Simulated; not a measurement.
## Al₃₂N₃₂: single-point calculation (part 2 of 2)

Al₃₂N₃₂ (F-43m, 64 atoms in the cell); DFT, HSE06, PAW, plane waves; cutoff 420 eV, 1×1×1 k-mesh, Fermi–Dirac smearing of 0.01 eV. The structure was built on a prototype by a generator.

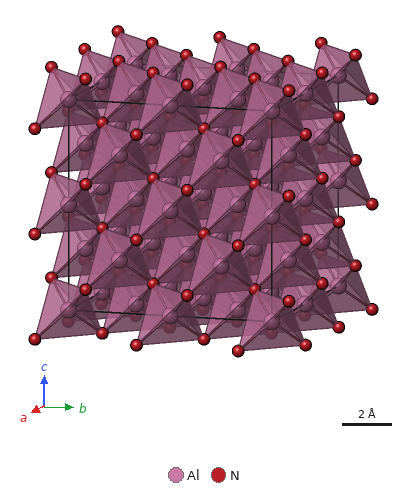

The structure (polyhedral view of the cell of the calculation, seen slightly off an axis; polyhedra are completed across the faces of the cell).

```
hybrid outer 2: dexx = +5.825e-7 eV, tail = 6.83e-8 eV, Δε = 1.17e-3 eV (about 4.57e-5 eV left of the loop's levels), ΔF = 8.75e-4 eV/Å (tail 4.23e-4)
NSCF: frozen V_eff on 1 k-points
hybrid SCF converged: 2 outer / 10 inner (+2 warm-up), last move |dexx| = 5.82e-7 eV, tail = 6.83e-8 eV
Stability not checked: this state was not tested for a lower state beside it, because the functional holds exact exchange (a hybrid, or Hartree-Fock), whose exchange loop this test does not read (fock_operator; see scf.lower_state_search)
Free energy (F): -29589.112050 eV
Harris-Foulkes:  -29589.112050 eV  (|F-HF|=1.38e-8)
Internal energy: -29589.112050 eV  (E = F + TS)
E sigma→0 (E₀):  -29589.112050 eV
Fermi energy:    8.633074 eV
--- Per-component energies (eV) ---
  E_band       = 117.229563
  E_kinetic    = 5110.458621
  E_local      = -7135.908505  (includes V_loc(G=0)·N_el)
  E_nonlocal   = 1735.854442
  E_hartree    = 2486.021316
  E_xc         = -2641.189148
  E_vxc        = -2779.373635  (∫ρ·V_xc dr)
  E_exx        = -572.576478  (= α·E_x^exact, valence–valence)
  E_paw        = -19099.423954  (= ΣΔE_a)
  E_vpaw       = -640.693754  (= ΣTr[D̂ρ^β])
  E_aug_tail   = 0.003108  (compensation charges beyond the density's cutoff)
  E_ewald      = -9470.207626
  E_core_change = -2.143832  (= ΣΔE_core)
  E_smearing   = -0.000000  (= −TS)
  E_closure    = 0.000005  (closes the sum)
  Σ components = -29589.112050   (vs F -29589.112050, Δ=0.00e0)
--- Forces (eV/Å), atoms counted from 1 ---
  atom   1  Al    -0.01834825    -0.01835102    -0.01834917
  atom   2  Al    -0.01834946    -0.01835031    -0.01834921
  atom   3  Al    -0.01834229    -0.01835037    -0.01834776
  atom   4  Al    -0.01834541    -0.01834664    -0.01834968
  atom   5  Al    -0.01834681    -0.01834574    -0.01834863
  atom   6  Al    -0.01834866    -0.01834662    -0.01834860
  atom   7  Al    -0.01834657    -0.01834648    -0.01835137
  atom   8  Al    -0.01834861    -0.01834442    -0.01835029
  atom   9  Al    -0.01835852    -0.01835405    -0.01835037
  atom  10  Al    -0.01835312    -0.01835380    -0.01834983
  atom  11  Al    -0.01836000    -0.01834583    -0.01835109
  atom  12  Al    -0.01835471    -0.01834402    -0.01835045
  atom  13  Al    -0.01834273    -0.01835467    -0.01834975
  atom  14  Al    -0.01834426    -0.01835623    -0.01834647
  atom  15  Al    -0.01833888    -0.01834042    -0.01834548
  atom  16  Al    -0.01834247    -0.01834210    -0.01834551
  atom  17  Al    -0.01836045    -0.01834695    -0.01835453
  atom  18  Al    -0.01835475    -0.01834770    -0.01833582
  atom  19  Al    -0.01835717    -0.01834538    -0.01835403
  atom  20  Al    -0.01835747    -0.01834771    -0.01833788
  atom  21  Al    -0.01833953    -0.01835176    -0.01835617
  atom  22  Al    -0.01833814    -0.01834914    -0.01834033
  atom  23  Al    -0.01833910    -0.01834526    -0.01835404
  atom  24  Al    -0.01834553    -0.01835009    -0.01834097
  atom  25  Al    -0.01834727    -0.01835508    -0.01835823
  atom  26  Al    -0.01834805    -0.01835207    -0.01833959
  atom  27  Al    -0.01834942    -0.01834159    -0.01835746
  atom  28  Al    -0.01834840    -0.01833795    -0.01834238
  atom  29  Al    -0.01834547    -0.01835751    -0.01835263
  atom  30  Al    -0.01834757    -0.01835427    -0.01833767
  atom  31  Al    -0.01834718    -0.01834436    -0.01835149
  atom  32  Al    -0.01834593    -0.01834349    -0.01834166
  atom  33  N      0.01833263     0.01832893     0.01834549
  atom  34  N      0.01832704     0.01833433     0.01837647
  atom  35  N      0.01833037     0.01835050     0.01834063
  atom  36  N      0.01832251     0.01836507     0.01835153
  atom  37  N      0.01835986     0.01834874     0.01831801
  atom  38  N      0.01836361     0.01832392     0.01835787
  atom  39  N      0.01836114     0.01836677     0.01832707
  atom  40  N      0.01836176     0.01837082     0.01835376
  atom  41  N      0.01831417     0.01834060     0.01832671
  atom  42  N      0.01833008     0.01832580     0.01837063
  atom  43  N      0.01833121     0.01837448     0.01832962
  atom  44  N      0.01833272     0.01836332     0.01835208
  atom  45  N      0.01837369     0.01831721     0.01832456
  atom  46  N      0.01835945     0.01831234     0.01839280
  atom  47  N      0.01835436     0.01834537     0.01834011
  atom  48  N      0.01834547     0.01834884     0.01836445
  atom  49  N      0.01834135     0.01832735     0.01834333
  atom  50  N      0.01832151     0.01833156     0.01835306
  atom  51  N      0.01832947     0.01835942     0.01833436
  atom  52  N      0.01831463     0.01834571     0.01835952
  atom  53  N      0.01836824     0.01831662     0.01831615
  atom  54  N      0.01834535     0.01832593     0.01835267
  atom  55  N      0.01835721     0.01836115     0.01830939
  atom  56  N      0.01836665     0.01836318     0.01835923
  atom  57  N      0.01833571     0.01835025     0.01831349
  atom  58  N      0.01833371     0.01833667     0.01836195
  atom  59  N      0.01833201     0.01836505     0.01831969
  atom  60  N      0.01831713     0.01837187     0.01834942
  atom  61  N      0.01835936     0.01831979     0.01832580
  atom  62  N      0.01835611     0.01831944     0.01836188
  atom  63  N      0.01835990     0.01835526     0.01832528
  atom  64  N      0.01836252     0.01836708     0.01834837
  max |Σ_I F_I| component: 1.41e-4 eV/Å
--- Band table (eV) ---
  k-point 0: bands = ["-10.1815", "-9.5847", "-9.5847", "-9.5847", "-9.0775", "-9.0775", "-9.0775", "-8.7020", "-8.5939", "-8.5939", "-8.5939", "-8.2909", "-8.2909", "-8.2909", "-8.2909", "-8.2909", "-8.2909", "-8.2034", "-8.2034", "-8.2034", "-7.9041", "-7.9041", "-7.9041", "-7.7328", "-7.7328", "-7.7328", "-7.6832", "-7.6832", "-7.6832", "-7.6832", "-7.6832", "-7.6832", "0.0393", "0.0393", "0.0393", "0.5168", "0.7871", "0.7871", "0.7871", "0.9846",
      "0.9846", "0.9846", "1.0193", "1.0193", "1.0193", "1.0193", "1.0193", "1.0193", "1.2673", "1.2673", "1.2673", "1.2673", "1.2673", "1.2673", "1.7613", "1.7613", "1.7613", "1.8139", "1.8139", "1.8139", "2.6380", "2.6380", "2.6380", "2.6380", "2.6380", "2.6380", "2.8952", "2.8952", "2.8952", "3.1499", "3.1499", "3.1499", "3.4762", "3.4762", "3.4762", "3.7494", "3.7494", "3.7494", "3.7494", "3.7494",
      "3.7494", "4.0042", "4.0042", "4.0042", "4.0042", "4.0042", "4.0042", "4.2118", "4.2118", "4.2118", "4.3650", "4.3650", "4.3650", "4.6449", "4.6449", "4.6449", "4.6994", "4.6994", "4.6994", "4.7315", "4.7315", "4.7315", "4.7453", "4.9664", "4.9664", "4.9664", "4.9799", "4.9799", "4.9799", "4.9799", "4.9799", "4.9799", "5.1993", "5.1993", "5.1993", "5.3287", "5.3287", "5.3287", "5.4441", "5.4441",
      "5.4441", "5.5078", "5.5078", "5.7199", "5.7199", "5.7199", "5.8752", "5.8752", "11.3950", "11.3950", "11.3950", "12.4522", "12.9583", "12.9583", "12.9583", "13.1246", "13.1246", "13.1246", "13.1246", "13.1246", "13.1246", "13.7675", "13.7675", "13.7675", "14.0882", "14.0882", "14.0882", "14.4639", "14.4639", "14.4639", "14.4639", "14.4639", "14.4639", "14.6210", "14.7542", "14.7542", "14.7542", "15.1271", "15.1271", "15.1271",
      "16.3383", "16.3383", "16.3383", "16.6891", "16.6891", "16.6891", "17.1632", "17.1632", "17.1632", "17.1632", "17.1632", "17.1632", "17.2850", "17.2850", "17.2850", "17.4290", "17.4290", "17.4290", "17.7077", "17.7077", "17.7077", "17.8516", "17.9965", "17.9965", "17.9965", "17.9965", "17.9965", "17.9965", "18.5367", "18.5367", "18.5367", "19.0310"]
--- Löwdin populations: 64 sites ---
  site symbol       q [e]
     0     Al      1.8925
     1     Al      1.8925
     2     Al      1.8925
     3     Al      1.8925
     4     Al      1.8925
     5     Al      1.8925
     6     Al      1.8925
     7     Al      1.8925
     8     Al      1.8925
     9     Al      1.8925
    10     Al      1.8925
    11     Al      1.8925
    12     Al      1.8925
    13     Al      1.8925
    14     Al      1.8925
    15     Al      1.8925
    16     Al      1.8925
    17     Al      1.8925
    18     Al      1.8925
    19     Al      1.8925
    20     Al      1.8925
    21     Al      1.8925
    22     Al      1.8925
    23     Al      1.8925
    24     Al      1.8925
    25     Al      1.8925
    26     Al      1.8925
    27     Al      1.8925
    28     Al      1.8925
    29     Al      1.8925
    30     Al      1.8925
    31     Al      1.8925
    32      N      6.0415
    33      N      6.0415
    34      N      6.0415
    35      N      6.0415
    36      N      6.0415
    37      N      6.0415
    38      N      6.0415
    39      N      6.0415
    40      N      6.0415
    41      N      6.0415
    42      N      6.0415
    43      N      6.0415
    44      N      6.0415
    45      N      6.0415
    46      N      6.0415
    47      N      6.0415
    48      N      6.0415
    49      N      6.0415
    50      N      6.0415
    51      N      6.0415
    52      N      6.0415
    53      N      6.0415
    54      N      6.0415
    55      N      6.0415
    56      N      6.0415
    57      N      6.0415
    58      N      6.0415
    59      N      6.0415
    60      N      6.0415
    61      N      6.0415
    62      N      6.0415
    63      N      6.0415
  spilling = 0.008254 (of n_electrons = 256.000000)
```

## Key numbers

```json
{"quantity": "outcome", "value": "converged"}
{"quantity": "space group (tolerance 0.01 Å)", "value": "F-43m (216)"}
{"quantity": "electrons treated", "value": "256"}
{"quantity": "free energy", "value": "−29589.1121 eV"}
{"quantity": "Fermi energy", "value": "8.633 eV"}
{"quantity": "largest force (length of the vector)", "value": "0.032 eV/Å"}
{"quantity": "wall time", "value": "1.8 min (CPU time 11 min)"}
{"quantity": "peak memory", "value": "2.7 GiB"}
```

## Remarks

The k-point mesh may be coarse for a cell of this size, so the results may not be converged.
